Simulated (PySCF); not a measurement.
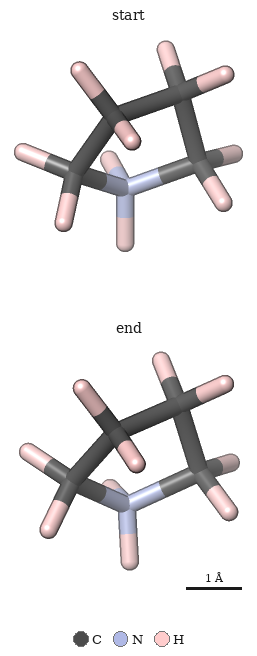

The structure of C4H10N (charge +1) before (top) and after (bottom) a relaxation, at one scale.

Style: stick. Shown from a free direction.

The start comes from GFN2-xTB.

These are results of PySCF 2.14.0, density-fitted response routines, PBE0-D3(BJ)/def2-SVP geometry optimisation, gas phase, not measurements. 

Summarise the run.

The energy falls by 0.057 eV in 14 geometry steps. Largest force component: 0.72 eV/Å at the start, 0.017 eV/Å at the end. The forces were under the threshold at step 3 (counted from 0), but the run went on from there. An H atom moves most after the best rigid fit: 0.31 Å. Largest moves by element: H 0.31 Å, C 0.10 Å, N 0.09 Å. Among the contacts that change: C–N 1.500 → 1.525 Å, C–N 1.490 → 1.512 Å, C–H 1.086 → 1.098 Å, C–C 1.536 → 1.526 Å. Among the angles between lasting bonds that change: C–C–H 111.5° → 114.4°, N–C–H 109.6° → 107.2°, C–C–H 114.0° → 116.2°. The run took about 70 core-seconds on a shared host.
